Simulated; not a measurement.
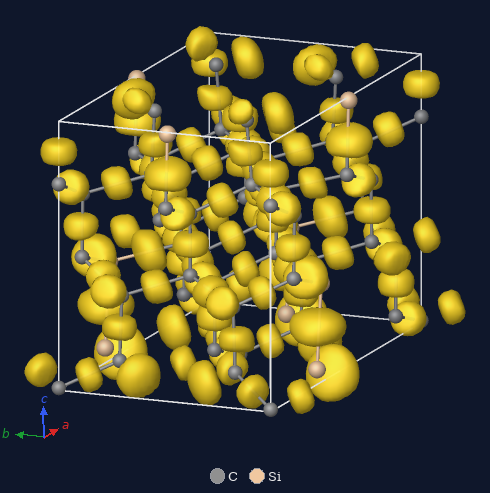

SiC$_{7}$. Isosurface of the ELF at 0.8 (yellow), seen at an oblique angle. Only the valence region is drawn (cores and ρ < 0.01 e/Å³ removed). Sticks mark near contacts.

Space group Cm (the run itself found P1); a generated structure, not necessarily the stable one.

Computed with an electronic-structure code, DFT PBE, scalar-relativistic, plane waves, PAW.

Core electrons are frozen (PAW), and the valence fields are smoothed inside the atomic spheres.

The calculation's input:

```
crystal:
  lattice:
    - [-3.84901, -3.848853, 6.3e-05]
    - [0.021765, 3.827025, 3.798644]
    - [-3.803535, 3.803444, -3.796828]
  atoms:
    - { symbol: C, position: [0.5229393426, 0.9795328401, 0.0170386547] }
    - { symbol: C, position: [0.9572953059, 0.9795819781, 0.0170125252] }
    - { symbol: C, position: [0.836009003, 0.1714390329, 0.6684467953] }
    - { symbol: C, position: [0.6828755881, 0.3404637884, 0.333053862] }
    - { symbol: C, position: [0.1581592635, 0.3404484618, 0.3330460357] }
    - { symbol: C, position: [0.0008388926, 0.5011390731, 0.9914427621] }
    - { symbol: C, position: [0.8484242685, 0.6707995936, 0.6575786377] }
    - { symbol: C, position: [0.3229094804, 0.6707791415, 0.6575682595] }
    - { symbol: C, position: [0.668474148, 0.8363891199, 0.3581462127] }
    - { symbol: C, position: [0.1603506401, 0.8201254277, 0.32225175] }
    - { symbol: C, position: [0.8305949362, 0.1605619822, 0.9188480274] }
    - { symbol: C, position: [0.705089714, 0.3508590108, 0.5721476839] }
    - { symbol: C, position: [0.1463263027, 0.3508376422, 0.5721442317] }
    - { symbol: C, position: [0.5077598661, 0.5149658358, 0.2859637826] }
    - { symbol: C, position: [0.0016653995, 0.5027577903, 0.233529132] }
    - { symbol: C, position: [0.3117214762, 0.6685063702, 0.899569576] }
    - { symbol: C, position: [0.8573396892, 0.6685625299, 0.8995929777] }
    - { symbol: C, position: [0.6711123566, 0.8416440129, 0.5890270823] }
    - { symbol: C, position: [0.1544349399, 0.8082881968, 0.5555464824] }
    - { symbol: C, position: [0.5087003415, 0.9922609271, 0.2573796569] }
    - { symbol: C, position: [0.9841728448, 0.9922678205, 0.2573651632] }
    - { symbol: Si, position: [0.3368109064, 0.1730343916, 0.6330571604] }
    - { symbol: Si, position: [0.5194265882, 0.5383222157, 0.0131348141] }
    - { symbol: Si, position: [0.3084779687, 0.1162448158, 0.9443236782] }
basis:
  ecutwfc: 420
kpoints:
  mp_grid: { grid: [5, 5, 4] }
hamiltonian:
  xc: pbe
scf:
  occupations: { method: gaussian, width: 0.02 }
  n_extra_bands: 12
output:
  forces: true
  stress: true
  eigenvalues: true
  populations: true
  dos:
    method: { smearing: { sigma: 0.1, scheme: gaussian } }
    projected: true
    de: 0.02
  write_density: true
  write_potential: true
  elf: true
  volumetric_format: npy
```

Run with:

```sh
dft run input.yaml --threads 4 --pin off --max-ram 9216MiB --backend cpu --events-out ev --progress --plain --runs-dir out
```

Below, planes, directions and counts refer to the conventional cell (a = 9.31 Å, b = 5.44 Å, c = 6.58 Å, α = 90.00°, β = 90.09°, γ = 90.00°).

What do the ELF domains correspond to?

At this value the surface marks out 76 regions between bonded C–C atoms (shared pairs), 16 regions between bonded C–Si atoms (shared pairs) and four regions between bonded Si–Si atoms (shared pairs), counted in one cell of 48 atoms. Any copies at cell faces, edges or corners count once. Along the contacts the grid gives the following. C–C (1.52 Å): the ELF peaks at about 0.95 between the atoms, as expected for a shared electron pair. Si–C (1.73 Å): the ELF peaks at about 0.95 between the atoms, as expected for a covalent bond.

Does the calculation give a band gap?

It is gapped, with a Kohn–Sham gap of 1.2 eV on the k-point mesh (the band edges may lie off the mesh, which would make the gap smaller).

Cost: the PBE single point behind this (24 atoms in its input) took 9.8 s on 4 threads of Intel Xeon 6975P-C (Granite Rapids), with a peak memory of 0.81 GiB. The host was shared with other jobs. The program was a development build.
